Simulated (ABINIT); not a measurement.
**Geometry relaxation of AlCu (part 1 of 3)**

System: AlCu (2 atoms in the cell).
Method: Kohn-Sham DFT of a periodic cell, PBE, JTH PAW PBE v2.0, no spin polarisation (ABINIT 10.8.3).

The structure was made by swapping elements on the sites of another compound; it need not be a known phase.

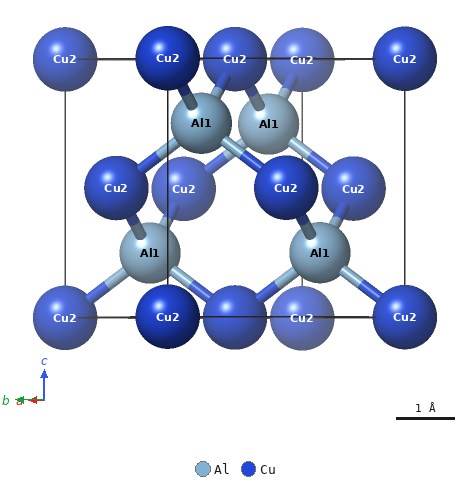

*The structure as given in the input (ball-and-stick view of the cell 4 times as large as that of the calculation, set on its symmetry axes, seen at an oblique angle; atoms are numbered from 1 in the order of the input).*

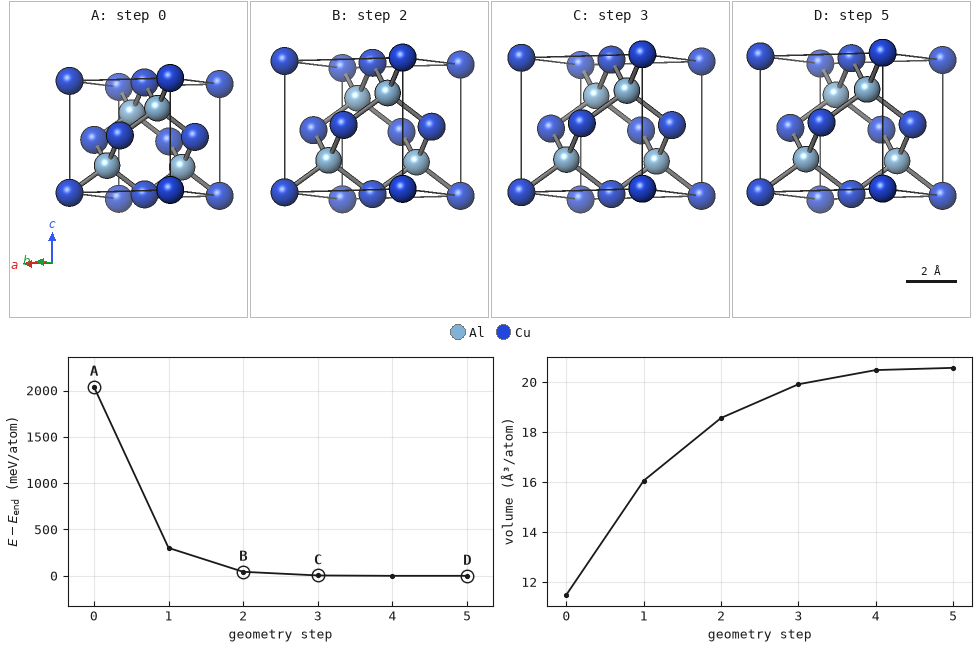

*Frames of the relaxation (ball-and-stick view of the cell 4 times as large as that of the calculation, set on its symmetry axes, seen at an oblique angle) above the curves, on which the letters mark them (steps are counted from 0).*

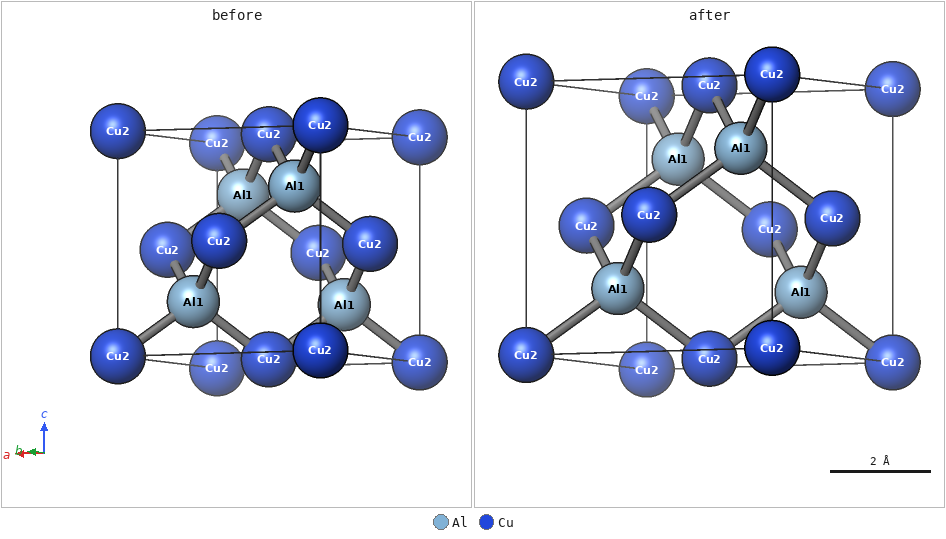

*Before (left) and after (right) the relaxation, at one scale (ball-and-stick view of the cell 4 times as large as that of the calculation, set on its symmetry axes, seen at an oblique angle).*

Over 5 geometry steps the energy falls by 2040 meV per atom. All forces vanish by symmetry, so only the cell relaxes. No atom moves by more than 0.005 Å relative to the cell. Cell: a = b = c 4.514 → 5.480 Å (+21.4 %). Volume +79.0 %. Among the contacts that change: Al1–Cu2 1.954 → 2.373 Å. The space group stays F-43m (No. 216). (Atoms are counted from 1 in the order of the input.)

The input that produced these results follows, with the program's output.

## The input
```
pp_dirpath "./"
pseudos "Al.GGA_PBE-JTH.xml, Cu.GGA_PBE-JTH.xml"

acell 3.1915508945 3.1915508945 3.1915508945 Angstrom
rprim
     0.0000000000     0.7071067812     0.7071067812
     0.7071067812     0.0000000000     0.7071067812
     0.7071067812     0.7071067812     0.0000000000
ntypat 2
znucl 13 29
natom 2
typat 1 2
xred
     0.7500000000     0.7500000000     0.7500000000
     0.0000000000     0.0000000000     0.0000000000
chkprim 0
chksymtnons 0
tolsym 1.0e-6

ecut 20.0
pawecutdg 40.0

kptopt 1
ngkpt 10 10 10
nshiftk 1
shiftk 0.0 0.0 0.0

ixc 11

nband 15
occopt 3
tsmear 0.05 eV

nstep 100
tolvrs 1.0e-9

iomode 3
prtwf 0
prtden 0
prteig 0
prtebands 0

ionmov 22
ntime 60
tolmxf 0.0001
optcell 2
dilatmx 1.15
ecutsm 0.5
chkdilatmx 0
```

Command:
```bash
abinit run.abi > log 2>&1
```

## Log
```
.Version 10.8.3 of ABINIT
 Symmetries : space group F-4 3 m (#216); Bravais cF (face-center cubic)
================================================================================
 Values of the parameters that define the memory need of the present run
     intxc =       0    ionmov =      22      iscf =      17    lmnmax =      18
     lnmax =       6     mgfft =      30  mpssoang =       3    mqgrid =    3001
     natom =       2  nloc_mem =       2    nspden =       1   nspinor =       1
    nsppol =       1      nsym =      24    n1xccc =       1    ntypat =       2
    occopt =       3   xclevel =       2
       mpw =        1025          nfft =       27000          nkpt =          47
 PAW method is used; the additional fine FFT grid is defined by:
   mgfftf=        40    nfftf =     64000
================================================================================
================================================================================

--------------------------------------------------------------------------------
------------- Echo of variables that govern the present computation ------------
--------------------------------------------------------------------------------
 -outvars: echo values of preprocessed input variables --------
            acell      6.0311571075E+00  6.0311571075E+00  6.0311571075E+00 Bohr
              amu      2.69815390E+01  6.35460000E+01
       chkdilatmx           0
          chkprim           0
      chksymtnons           0
          dilatmx      1.15000000E+00
             ecut      2.00000000E+01 Hartree
           ecutsm      5.00000000E-01 Hartree
           ionmov          22
              ixc          11
         kptrlatt       10    0    0      0   10    0      0    0   10
          kptrlen      6.03115711E+01
            natom           2
            nband          15
            ngfft          30      30      30
          ngfftdg          40      40      40
             nkpt          47
            nstep         100
             nsym          24
            ntime          60
           ntypat           2
           occopt           3
          optcell           2
        pawecutdg      4.00000000E+01 Hartree
         pawxcdev           0
           prtden           0
        prtebands           0
           prteig           0
            prtwf           0
            rprim      0.0000000000E+00  7.0710678120E-01  7.0710678120E-01
                       7.0710678120E-01  0.0000000000E+00  7.0710678120E-01
                       7.0710678120E-01  7.0710678120E-01  0.0000000000E+00
          spgroup         216
           tolmxf      1.00000000E-04
           tolsym      1.00000000E-06
           tolvrs      1.00000000E-09
           tsmear      1.83746611E-03 Hartree
            typat      1  2
           useylm           1
           xangst      3.3851509201E+00  3.3851509201E+00  3.3851509201E+00
                       0.0000000000E+00  0.0000000000E+00  0.0000000000E+00
            xcart      6.3970081338E+00  6.3970081338E+00  6.3970081338E+00
                       0.0000000000E+00  0.0000000000E+00  0.0000000000E+00
             xred      7.5000000000E-01  7.5000000000E-01  7.5000000000E-01
                       0.0000000000E+00  0.0000000000E+00  0.0000000000E+00
            znucl       13.00000   29.00000

================================================================================

 chkinp: Checking input parameters for consistency.

================================================================================
== DATASET  1 ==================================================================

--- !DatasetInfo
iteration_state: {dtset: 1, }
dimensions: {natom: 2, nkpt: 47, mband: 15, nsppol: 1, nspinor: 1, nspden: 1, mpw: 1025, }
cutoff_energies: {ecut:  20.0, pawecutdg:  40.0, }
electrons: {nelect:   2.20000000E+01, charge:   0.00000000E+00, occopt:   3.00000000E+00, tsmear:   1.83746611E-03, }
meta: {optdriver: 0, ionmov: 22, optcell: 2, iscf: 17, paral_kgb: 0, }
...

 Exchange-correlation functional for the present dataset will be:
  GGA: Perdew-Burke-Ernzerhof functional - ixc=11
  J.P.Perdew, K.Burke, M.Ernzerhof, PRL 77, 3865 (1996)

 Real(R)+Recip(G) space primitive vectors, cartesian coordinates (Bohr,Bohr^-1):
 R(1)=  0.0000000  4.2646721  4.2646721  G(1)= -0.1172423  0.1172423  0.1172423
 R(2)=  4.2646721  0.0000000  4.2646721  G(2)=  0.1172423 -0.1172423  0.1172423
 R(3)=  4.2646721  4.2646721  0.0000000  G(3)=  0.1172423  0.1172423 -0.1172423
 Unit cell volume ucvol=  1.5512683E+02 bohr^3
 Angles (23,13,12)=  6.00000000E+01  6.00000000E+01  6.00000000E+01 degrees

 Coarse grid specifications (used for wave-functions):

 getcut: wavevector=  0.0000  0.0000  0.0000  ngfft=  30  30  30
         ecut(hartree)=     26.450   => boxcut(ratio)=   2.15092

 Fine grid specifications (used for densities):

 getcut: wavevector=  0.0000  0.0000  0.0000  ngfft=  40  40  40
         ecut(hartree)=     52.900   => boxcut(ratio)=   2.02566

--- Pseudopotential description ------------------------------------------------
- pspini: atom type   1  psp file is ./Al.GGA_PBE-JTH.xml
 Pseudopotential format is: paw10
 basis_size (lnmax)=  4 (lmn_size=  8), orbitals=   0   0   1   1
 Spheres core radius: rc_sph= 1.90363307
 Shapefunction is SIN type: shapef(r)=[sin(pi*r/rshp)/(pi*r/rshp)]**2
 Radius for shape functions =  1.60786206
 Compensation charge density is not taken into account in XC energy/potential

- pspini: atom type   2  psp file is ./Cu.GGA_PBE-JTH.xml
 Pseudopotential format is: paw10
 basis_size (lnmax)=  6 (lmn_size= 18), orbitals=   0   0   1   1   2   2
 Spheres core radius: rc_sph= 2.00090475
 Shapefunction is SIN type: shapef(r)=[sin(pi*r/rshp)/(pi*r/rshp)]**2
 Radius for shape functions =  1.80603571
 Compensation charge density is not taken into account in XC energy/potential

   7.38307921E+02                                ecore*ucvol(ha*bohr**3)
--------------------------------------------------------------------------------

================================================================================

=== [ionmov=22] Limited-memory Broyden-Fletcher-Goldfarb-Shanno method
================================================================================

--- Iteration: ( 1/60) Internal Cycle: (1/1)
--------------------------------------------------------------------------------

---SELF-CONSISTENT-FIELD CONVERGENCE--------------------------------------------

--- !BeginCycle
iteration_state: {dtset: 1, itime: 1, icycle: 1, }
solver: {iscf: 17, nstep: 100, nline: 4, wfoptalg: 10, }
tolerances: {tolvrs: 1.00E-09, }
...

     iter   Etot(hartree)      deltaE(h)  residm     nres2
 ETOT  1  -196.15750598271    -1.962E+02 3.821E+01 1.501E+01
 ETOT  2  -200.27560006744    -4.118E+00 1.777E-01 2.808E+02
 ETOT  3  -200.00292799716     2.727E-01 8.106E-02 6.994E+01
 ETOT  4  -199.90761135367     9.532E-02 8.510E-02 1.757E+01
 ETOT  5  -199.87220188383     3.541E-02 2.587E-02 1.766E+00
 ETOT  6  -199.87000991058     2.192E-03 6.396E-03 6.317E-02
 ETOT  7  -199.87024859904    -2.387E-04 1.680E-03 1.235E-01
 ETOT  8  -199.87007053030     1.781E-04 1.237E-03 1.062E-02
 ETOT  9  -199.87005705356     1.348E-05 1.012E-03 6.751E-04
 ETOT 10  -199.87005710674    -5.318E-08 1.738E-04 1.141E-04
 ETOT 11  -199.87005716163    -5.488E-08 3.802E-04 6.296E-05
 ETOT 12  -199.87005734926    -1.876E-07 3.836E-05 1.349E-04
 ETOT 13  -199.87005714498     2.043E-07 7.771E-05 2.675E-05
 ETOT 14  -199.87005710061     4.437E-08 1.314E-05 8.815E-06
 ETOT 15  -199.87005707931     2.131E-08 2.248E-05 1.133E-07
 ETOT 16  -199.87005707960    -2.898E-10 1.161E-05 5.036E-08
 ETOT 17  -199.87005707958     1.776E-11 9.768E-06 3.856E-08
 ETOT 18  -199.87005707951     6.827E-11 9.965E-06 8.970E-11

 At SCF step   18       nres2   =  8.97E-11 < tolvrs=  1.00E-09 =>converged.

 Cartesian components of stress tensor (hartree/bohr^3)
  sigma(1 1)= -3.93141521E-03  sigma(3 2)=  0.00000000E+00
  sigma(2 2)= -3.93141521E-03  sigma(3 1)=  0.00000000E+00
  sigma(3 3)= -3.93141521E-03  sigma(2 1)=  0.00000000E+00

--- !ResultsGS
iteration_state: {dtset: 1, itime: 1, icycle: 1, }
comment   : Summary of ground state results
lattice_vectors:
- [  0.0000000,   4.2646721,   4.2646721, ]
- [  4.2646721,   0.0000000,   4.2646721, ]
- [  4.2646721,   4.2646721,   0.0000000, ]
lattice_lengths: [   6.03116,    6.03116,    6.03116, ]
lattice_angles: [ 60.000,  60.000,  60.000, ] # degrees, (23, 13, 12)
lattice_volume:   1.5512683E+02
convergence: {deltae:  6.827E-11, res2:  8.970E-11, residm:  9.965E-06, diffor: null, }
etotal    :  -1.99870057E+02
entropy   :   0.00000000E+00
fermie    :   3.99194613E-01
cartesian_stress_tensor: # hartree/bohr^3
- [ -3.93141521E-03,   0.00000000E+00,   0.00000000E+00, ]
- [  0.00000000E+00,  -3.93141521E-03,   0.00000000E+00, ]
- [  0.00000000E+00,   0.00000000E+00,  -3.93141521E-03, ]
pressure_GPa:   1.1567E+02
xred      :
- [  7.5000E-01,   7.5000E-01,   7.5000E-01, Al]
- [  0.0000E+00,   0.0000E+00,   0.0000E+00, Cu]
cartesian_forces: # hartree/bohr
- [ -0.00000000E+00,  -0.00000000E+00,  -0.00000000E+00, ]
- [ -0.00000000E+00,  -0.00000000E+00,  -0.00000000E+00, ]
force_length_stats: {min:   0.00000000E+00, max:   0.00000000E+00, mean:   0.00000000E+00, }
...

 Integrated electronic density in atomic spheres:
 ------------------------------------------------
 Atom  Sphere_radius  Integrated_density
    1        1.90363          1.18469463
    2        2.00090         17.84480091

---OUTPUT-----------------------------------------------------------------------

 Cartesian coordinates (xcart) [bohr]
  6.39700813379480E+00  6.39700813379480E+00  6.39700813379480E+00
  0.00000000000000E+00  0.00000000000000E+00  0.00000000000000E+00
 Reduced coordinates (xred)
  7.50000000000000E-01  7.50000000000000E-01  7.50000000000000E-01
  0.00000000000000E+00  0.00000000000000E+00  0.00000000000000E+00
 Cartesian forces (fcart) [Ha/bohr]; max,rms= 0.00000E+00 0.00000E+00 (free atoms)
 -0.00000000000000E+00 -0.00000000000000E+00 -0.00000000000000E+00
 -0.00000000000000E+00 -0.00000000000000E+00 -0.00000000000000E+00
 Gradient of E wrt nuclear positions in reduced coordinates (gred)
  0.00000000000000E+00  0.00000000000000E+00  0.00000000000000E+00
  0.00000000000000E+00  0.00000000000000E+00  0.00000000000000E+00
 Scale of Primitive Cell (acell) [bohr]
  6.03115710750100E+00  6.03115710750100E+00  6.03115710750100E+00
 Real space primitive translations (rprimd) [bohr]
  0.00000000000000E+00  4.26467208919654E+00  4.26467208919654E+00
  4.26467208919654E+00  0.00000000000000E+00  4.26467208919654E+00
  4.26467208919654E+00  4.26467208919654E+00  0.00000000000000E+00
 Unitary Cell Volume (ucvol) [Bohr^3]=  1.55126833373737E+02
 Angles (23,13,12)= [degrees]
  6.00000000000000E+01  6.00000000000000E+01  6.00000000000000E+01
 Lengths [Bohr]
  6.03115710761574E+00  6.03115710761574E+00  6.03115710761574E+00
 Stress tensor in cartesian coordinates (strten) [Ha/bohr^3]
 -3.93141520886285E-03  0.00000000000000E+00  0.00000000000000E+00
  0.00000000000000E+00 -3.93141520886285E-03  0.00000000000000E+00
  0.00000000000000E+00  0.00000000000000E+00 -3.93141520886285E-03
 Total energy (etotal) [Ha]= -1.99870057079509E+02

--- Iteration: ( 2/60) Internal Cycle: (1/1)
--------------------------------------------------------------------------------

---SELF-CONSISTENT-FIELD CONVERGENCE--------------------------------------------
```

The PBE cell relaxation behind this (2 atoms in its input) needed 4.2 min of wall time on one thread of Arm Neoverse V1. The host was shared with other jobs.
